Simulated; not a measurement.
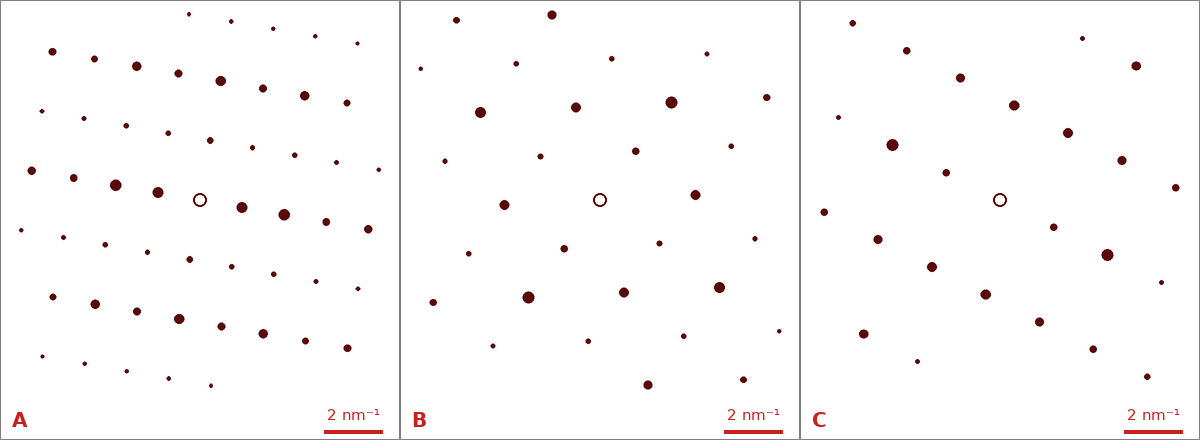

The patterns are kinematic simulations for 300 kV electrons (no multiple scattering; isotropic B = 0.5 Å²).

All three come from AcBr₃, space group Pm-3m (No. 221), a = 6.69 Å. Structure: the input geometry of an electronic-structure calculation (not necessarily at equilibrium); the starting structure was generated, so it need not be a known form of this composition.

```tsv
atom	site	symmetry	x	y	z
Ac	1a	m-3m	0.0000	0.0000	0.0000
Br	3d	4/mm.m	0.5000	0.0000	0.0000
```

Q: Assign the zone axes [110], [211], [221] to A, B and C.

A: A is [110]: rectangular net of 0 0 1 at d = 6.69 Å and 1 -1 0 at d = 4.73 Å, at 90.0°. B is [211]: rectangular net of 0 -1 1 at d = 4.73 Å and -1 1 1 at d = 3.86 Å, at 90.0°. C is [221]: centred rectangular net of -1 1 0 at d = 4.73 Å and -1 0 2 at d = 2.99 Å, at 71.6°.

The PBE single point behind this (4 atoms in its input) needed 6.8 s of wall time on 2 threads of Arm Neoverse V1, with a peak memory of 1 GiB. The host was shared with other jobs. The program was a development build.
